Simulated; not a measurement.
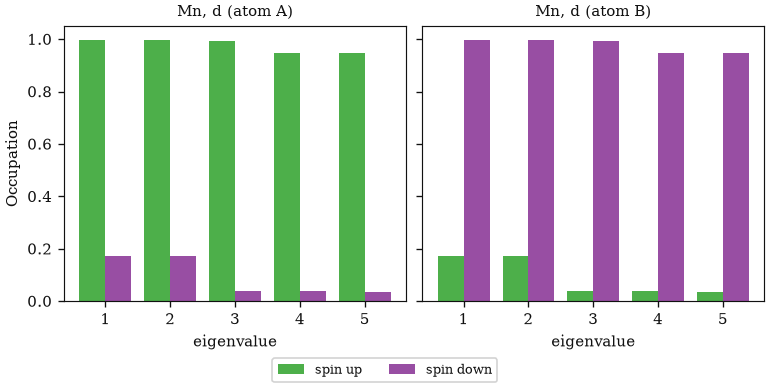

What does the plot show?

Eigenvalues of the local occupation matrix of the d shell, one panel for each unlike atom (Löwdin-orthogonalised atomic projectors). System: MnAs, space group Fm-3m, 4 atoms in the cell. Computed with an electronic-structure code: DFT with r2SCAN, PAW plane waves, Ueff = 2.93 eV on Mn d, spin-polarised, 6×6×6 k mesh, 500 eV cutoff.

Counting eigenvalues over 0.6 as filled, Mn (atom A) has 5 filled d states (d⁵), 5 up and 0 down, high spin; the eigenvalues sum to 5.3; Mn (atom B) has 5 filled d states (d⁵), 0 up and 5 down, high spin; the eigenvalues sum to 5.3. The small eigenvalues come from mixing with neighbours' orbitals.

This magnetic state lies 215 meV an atom above the lowest one found. The structure was built from a prototype or by substitution, so it need not be a known phase. The cell is at 6 GPa in this functional.

The run behind this (4 atoms in its input) took 71 s of wall time on one thread (processor not recorded). The program was a development build.
